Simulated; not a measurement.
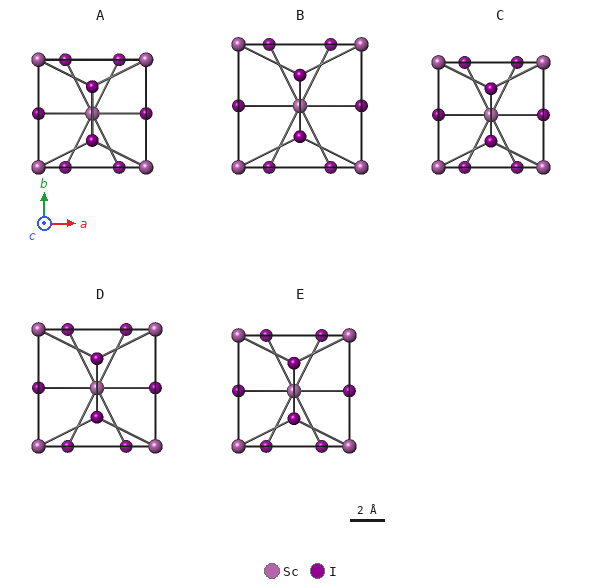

5 geometries from one relaxation of a crystal of ScI3 (built on the A15 type) (coarse preliminary run), in shuffled order. A ball-and-stick model of the cell of the calculation, seen along the c axis.

Case: A15 type (Pm-3n, No. 223).

These are results of an electronic-structure code, DFT PBE, scalar-relativistic, plane waves, PAW, not measurements. (plane-wave cutoff 420 eV; k-point mesh 4 × 4 × 4; occupations gaussian; smearing width 0.1 eV; no spin polarisation; cell and atoms relaxed; force threshold 0.04 eV/Å; at most 70 steps)

Order the frames from highest to lowest energy.

B, D, E, C, A. They are steps 0, 1, 2, 3, 5, at +393 meV per atom, +178 meV per atom, +30.5 meV per atom, +12.8 meV per atom relative to the last. Over 4 accepted moves (5 points after the start) the energy falls by 393 meV per atom. All forces vanish by symmetry, so only the cell relaxes. Pressure: −5.06 GPa at the start and −0.38 GPa at the end. At 1 point the geometry stayed and the basis and grid were re-selected for the new cell (energy shift of 0.9 meV per atom at most each time). No atom moves by more than 0.005 Å relative to the cell. Cell: a = b = c 7.327 → 6.413 Å (−12.5 %). Volume −33.0 %. Some distances before and after: I–Sc 4.096 → 3.585 Å, I–I 3.664 → 3.206 Å. The space group stays Pm-3n (No. 223). The run took 110 s on 1 thread of Arm Neoverse V1, on a shared host, peak memory 0.68 GiB.
